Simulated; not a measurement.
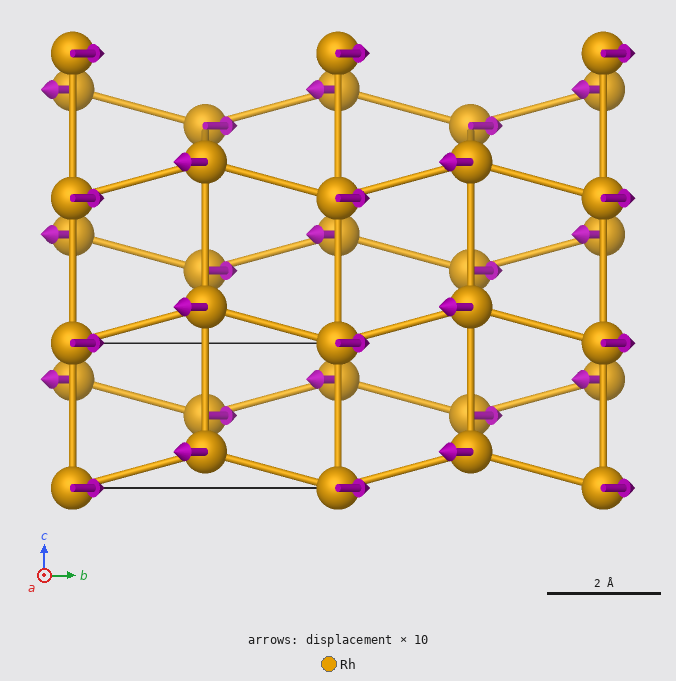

A relaxation of a crystal of Rh (a generated structure, set up in I4_1/amd). The starting structure is drawn; purple arrows show the displacements (the part carried along by the change of the cell is left out), magnified 10 times.

Style: ball-and-stick. Shown: the conventional cell (2 times the calculation's cell), repeated 1 × 2 × 3 with one cell outlined, along the a axis. Lengths and directions refer to the drawn axes.

Phase: beta-Sn type.

Level of theory: DFT, LDA (PW92), plane waves (420 eV) with PAW, scalar-relativistic. Set-up: plane-wave cutoff 420 eV; k-point mesh 14 × 14 × 9; occupations fermi dirac; smearing width 0.1 eV; no spin polarisation; cell and atoms relaxed; force threshold 0.01 eV/Å; at most 60 steps.

> What happened in the run?

Over 25 accepted moves (29 points after the start) the energy falls by 400 meV per atom. The largest force component goes from 0.00042 to 0.0001 eV/Å. The pressure goes from 3.38 to 0.00 GPa. The line search rejected the trial step at point 14 of the run, counted from 0. The SCF was repeated 3 times at an unchanged geometry on a basis and grid sized afresh for the cell, which shifted the energy by 28.3 meV per atom at most. The largest moves relative to the cell, 0.081 Å, are those of Rh atoms. Cell: a = b 4.729 → 4.971 Å (+5.1 %), c 2.582 → 2.628 Å (+1.8 %), α 90.0° → 74.7°, β 90.0° → 74.7°, γ 90.0° → 106.8°. Volume −3.5 %. Near-neighbour distances that change, for instance: Rh–Rh 3.585 → 2.658 Å, Rh–Rh 3.057 → 2.618 Å, Rh–Rh 2.451 → 2.618 Å, Rh–Rh 2.451 → 2.533 Å. New near contacts form: Rh–Rh (3.58 → 2.66 Å). Among the angles between lasting bonds that change: Rh–Rh–Rh 94.0° → 63.3°, Rh–Rh–Rh 94.0° → 109.3°, Rh–Rh–Rh 105.3° → 90.0°. The space group (tolerance 0.01 Å) goes from I4_1/amd (No. 141) to Cmcm (No. 63). The program noted that a PAW file was made for another functional than the run's.

The run behind this (2 atoms in its input) needed 2.8 min of wall time on 2 threads (processor not recorded). The program was a development build.
